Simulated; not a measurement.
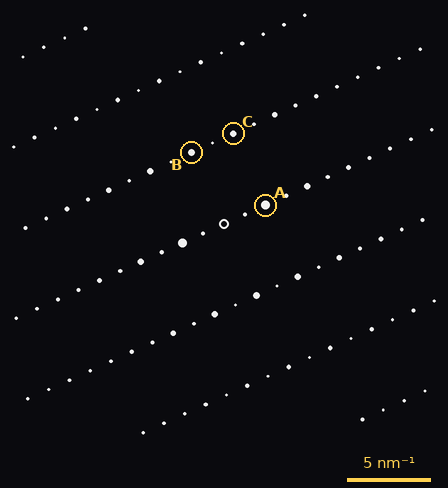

The pattern is a kinematic simulation for 120 kV electrons (no multiple scattering; isotropic B = 0.5 Å²). The zone axis points towards the electron source and the pattern is seen from the source side.

Crystal: Sr, space group Fmmm (No. 69), a = 4.23 Å, b = 6.84 Å, c = 14.56 Å. Structure: the geometry relaxed with DFT PBEsol, scalar-relativistic, plane waves, PAW; the starting structure was generated, so it need not be a known form of this composition.

```
Sr
1.0
     4.23245    0.00000    0.00000
     0.00000    6.84171    0.00000
     0.00000    0.00000   14.55559
Sr
8
Direct
  0.00000 0.00000 0.13209
  0.50000 0.00000 0.36791
  0.00000 0.50000 0.63209
  0.50000 0.50000 0.86791
  0.50000 0.00000 0.63209
  0.00000 0.00000 0.86791
  0.50000 0.50000 0.13209
  0.00000 0.50000 0.36791
```

Spot A is indexed 0 0 -4 and spot B -2 0 0.

Give hkl for C.

Answer. C = A + B = -2 0 -4 (d = 1.829 Å).

Give [uvw].

Answer. The cross product of A and B is parallel to [010]; every spot obeys hu + kv + lw = 0.

What are the spacings of A and B and the angle between them?

Answer. d(A) = 3.639 Å, d(B) = 2.116 Å, and the angle is 90.0°.

The PBEsol cell relaxation behind this (4 atoms in its input) took 6.8 min on one thread (processor not recorded). The program was a development build.
